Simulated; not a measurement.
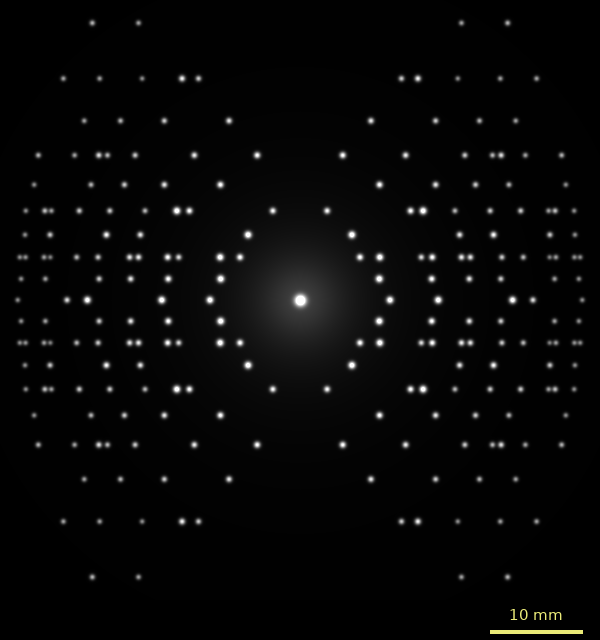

Simulated X-ray rotation photograph: Mo Kα radiation (λ = 0.7107 Å), cylindrical film of radius 28.65 mm unrolled, rotation axis vertical and normal to the beam, kinematic intensities without Lorentz or polarisation factors, the film spanning ±63° about the beam; spots down to d = 0.69 Å.

**What lattice repeat along the rotation axis do the layer lines give?**

The first layer line lies 2.3 mm from the equator, so tan ν = 0.081, sin ν = 0.081 and the period is λ/sin ν = 8.79 Å. Further lines follow at 4.7, 7.2, 9.8, 12.7, 15.9, 19.7, 24.3, 30.4 mm.

The crystal is Al, space group Pm-3n (No. 223), a = 5.072 Å. Structure: the input geometry of an electronic-structure calculation (not necessarily at equilibrium); the starting structure was generated, so it need not be a known form of this composition.

**About which axis was it rotated?**

About [111] (or an equivalent direction), whose length in the conventional cell is 8.785 Å.

The run behind this (8 atoms in its input) needed 8.4 s on 2 threads (processor not recorded). The program was a development build.
